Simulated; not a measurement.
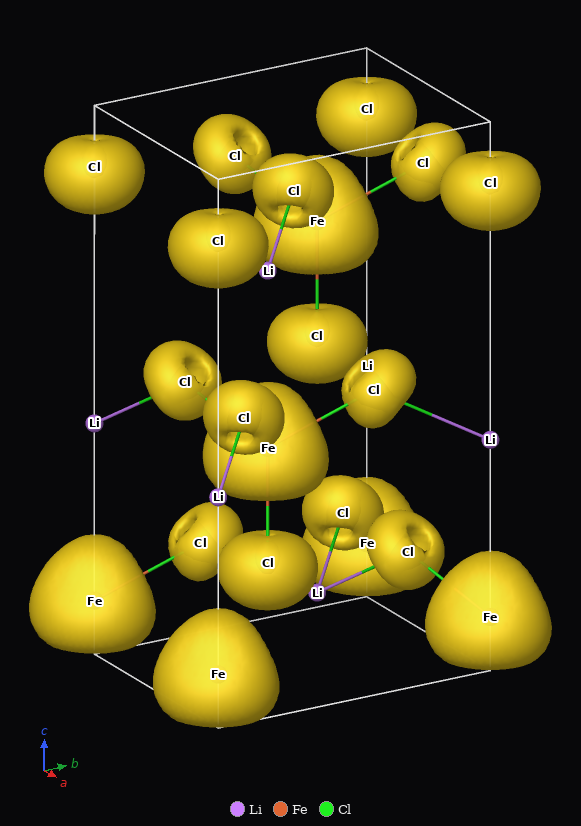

Figure 1: LiFeCl₄. Isosurface of the spin density at +0.05 e/Å³ (yellow), seen slightly off an axis. Sticks mark near contacts.

Space group R3m; a generated structure, not necessarily the stable one; changed on purpose from its base cell (volume × 0.97, shape and atoms relaxed); spin-polarised.

The calculation used an electronic-structure code, DFT PBE, scalar-relativistic, plane waves, PAW.

Core electrons are frozen (PAW), and the valence fields are smoothed inside the atomic spheres.

Describe the spin distribution.

The spin density sits on Fe: +3.6 μB (×3) in one cell of 18 atoms, with smaller moments on other sites: Cl (up to +0.25 μB): parallel moments, as they must be, since the calculation's own cell holds one magnetic site. The cell of the calculation (6 atoms) carries 5.0 μB of net spin moment.

Run time: the PBE fixed-volume relaxation behind this (6 atoms in its input) took 60 s on one thread of AMD EPYC 9R45 (Zen 5), with a peak memory of 0.63 GiB. The host was shared, and the program was a development build.
